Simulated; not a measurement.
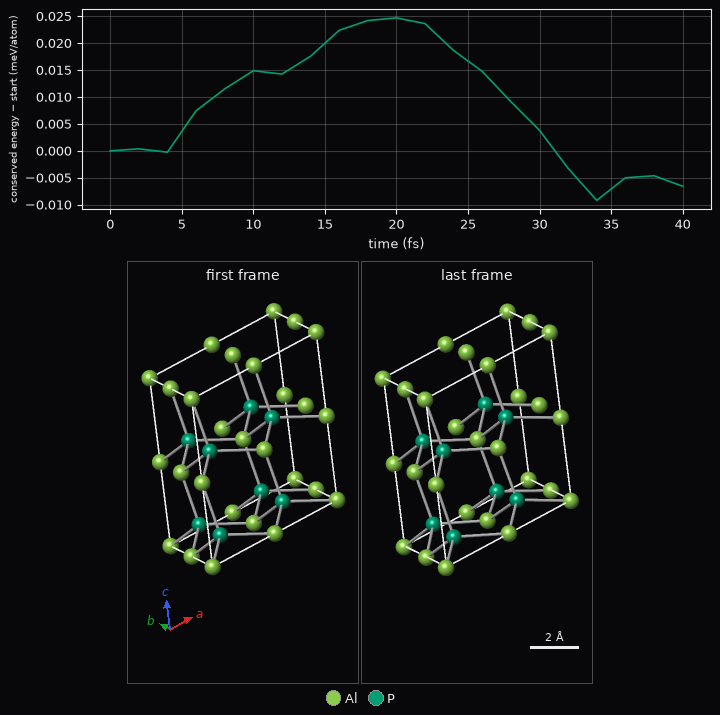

First-principles dynamics of a 16-atom cell of AlP (built on the zincblende type), 40 fs long. The picture is a ball-and-stick view of the reduced simulation cell, seen slightly off an axis. Bonds to atoms that aren't drawn are left out. Lengths and directions refer to the drawn axes.

Method: DFT, r2SCAN, plane waves, PAW. Settings: plane-wave cutoff 500 eV; k-point mesh 2 × 2 × 2; Fermi-Dirac smearing 0.02 eV; Langevin thermostat and barostat (NPT); set temperature 100 K; time step 2 fs.

### Check the integration.

The conserved quantity stays between −0.0092 and 0.025 meV per atom of its start. A straight-line fit has a slope that amounts to −0.012 meV per atom over 40 fs (0.1 % of the mean kinetic energy), and the ripple about it is 0.6 % of the kinetic energy's fluctuation. With a drift under 2 % and a ripple under 7 %, the integration is accurate. Over the second half the temperature averages 72 K (spread ±11 K). The potential energy in the second half lies on average 6.4 meV per atom above the first frame. The mean pressure there is −0.1 GPa. The volume ends +0.5 % from the start.

The run took roughly 15 core-minutes on a shared host.
